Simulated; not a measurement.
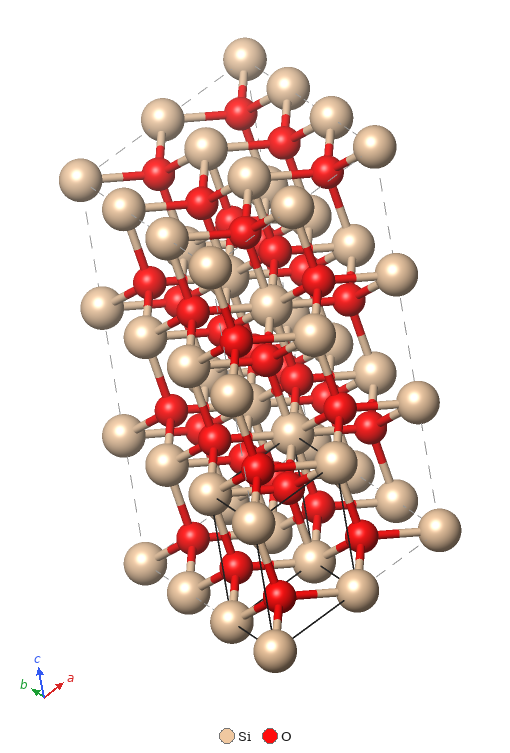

An orthographic ball-and-stick view of the structure, from a general direction. A 2×3×3 array of cells is drawn; the simulation cell has the solid edges.

The program read this input:
```yaml
crystal:
  lattice:
    - [0.0, 2.2163952292, 2.2163952292]
    - [2.2163952292, 0.0, 2.2163952292]
    - [2.2163952292, 2.2163952292, 0.0]
  atoms:
    - { symbol: Si, position: [0.0, 0.0, 0.0] }
    - { symbol: O, position: [0.25, 0.25, 0.25] }
    - { symbol: O, position: [0.75, 0.75, 0.75] }
kpoints:
  mp_grid: { grid: [10, 10, 10] }
  band_path:
    path:
      - [0.0, 0.0, 0.0]
      - [0.5, 0.0, 0.5]
      - [0.625, 0.25, 0.625]
      - [0.375, 0.375, 0.75]
      - [0.5, 0.5, 0.5]
      - [0.5, 0.25, 0.75]
    npoints: 1
hamiltonian:
  xc: r2scan
scf:
  occupations: { method: fixed }
  n_extra_bands: 4
output:
  forces: true
  stress: true
  eigenvalues: true
```
Run as:
```sh
dft run input.yaml --threads 4 --pin off --max-ram 3686MiB --backend cpu --events-out ev --progress --plain --runs-dir out
```

Level of theory and settings: DFT, r2SCAN, plane waves, PAW, 500 eV cutoff, a 10×10×10 mesh of k-points, no spin polarisation.

> Does it come out as a metal, or with a gap?

A semiconductor at this level, with a gap of 2.79 eV, direct.

> Under what pressure is the structure?

The computed pressure is 22.5 GPa (compressed: it would expand).

The cell started as a structure type filled with these elements by a generator (whether the compound takes this form wasn't checked). The cell was then strained or its atoms displaced on purpose. It was the input of a calculation with the program.

At this level of theory the cell isn't at rest (compressed, at 23 GPa), so its distances can differ from those at equilibrium, the more so the softer the solid.

Timing: the r2SCAN single point behind this (3 atoms in its input) took 1 s of wall time on 4 threads (processor not recorded). The program was a development build.
